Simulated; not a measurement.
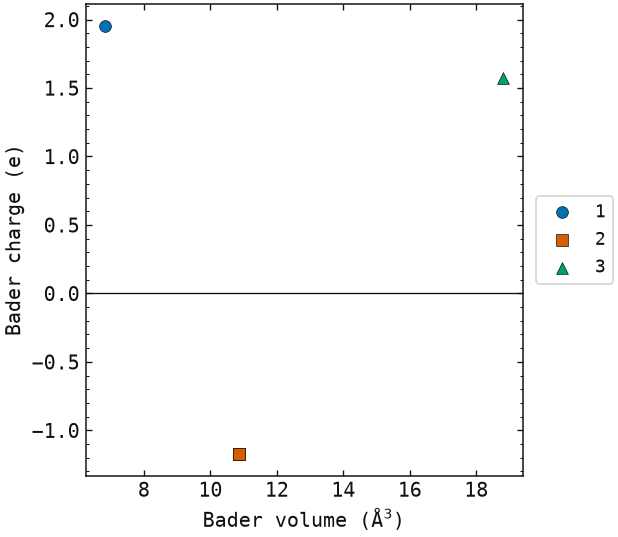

Bader charges of the atoms (positive: electrons lost), against the volumes of their basins.

System: BaMnO$_{3}$, space group Pm-3m, 5 atoms in the cell, a structure borrowed from another compound.

Level of theory: DFT with r2SCAN, PAW plane waves, spin-polarised, 6×6×6 k mesh, 500 eV cutoff, Fermi-Dirac smearing of 0.056 eV.

> Which number is which element?

1 is Mn; 2 is O; 3 is Ba. The Bader charges are Mn +1.95 e, Ba +1.57 e and O −1.17 e.

The structure was built from a prototype or by substitution, so it need not be a known phase. The cell is at 5 GPa in this functional.

Run time: the run behind this (5 atoms in its input) took 54 s of wall time on one thread (processor not recorded). The program was a development build.
